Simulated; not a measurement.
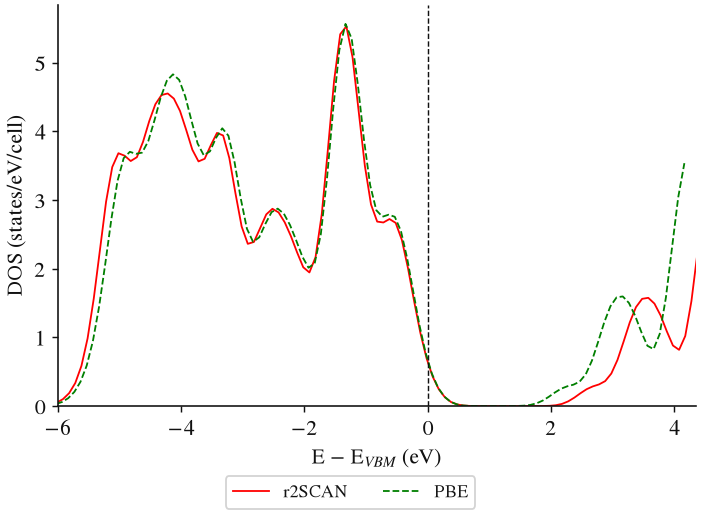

Total densities of states of cubic perovskite-type CaTiO₃, space group Pm-3m (No. 221), 5 atoms in the cell, relaxed with r2SCAN, then under −4 % hydrostatic strain (cubic a = 3.698 Å), by two methods on the same cell. The DOS curves are built from the levels of the k mesh with Gaussians 0.55 eV wide, which also blur the band edges; ripples of that width can come from the mesh. Each is counted from its own valence-band top.

> What changes from one method to the other?

r2SCAN gives a gap of 2.56 eV and PBE gives a gap of 2.13 eV.

Settings. r2SCAN: built-in PAW set, no spin polarisation, no spin-orbit coupling, 6×6×6 k mesh, 500 eV cutoff, fixed occupations. PBE: built-in PAW set, no spin polarisation, no spin-orbit coupling, 6×6×6 k mesh, 420 eV cutoff, Fermi-Dirac smearing of 0.02 eV.

Gaps are the smallest over all k points computed. The cell is at 35 GPa in PBE and 31 GPa in r2SCAN. LDA, GGA and most meta-GGA functionals understate gaps. CaTiO3 is cubic only at high temperature; at room temperature it is distorted. r2SCAN: the PAW data sets were made with another functional.

Wall times with 5 atoms in the input: PBE single point, 1.2 s; r2SCAN single point, 3 s. They ran on 2 threads (processor not recorded). Each time covers all that its run computed. The program was a development build.
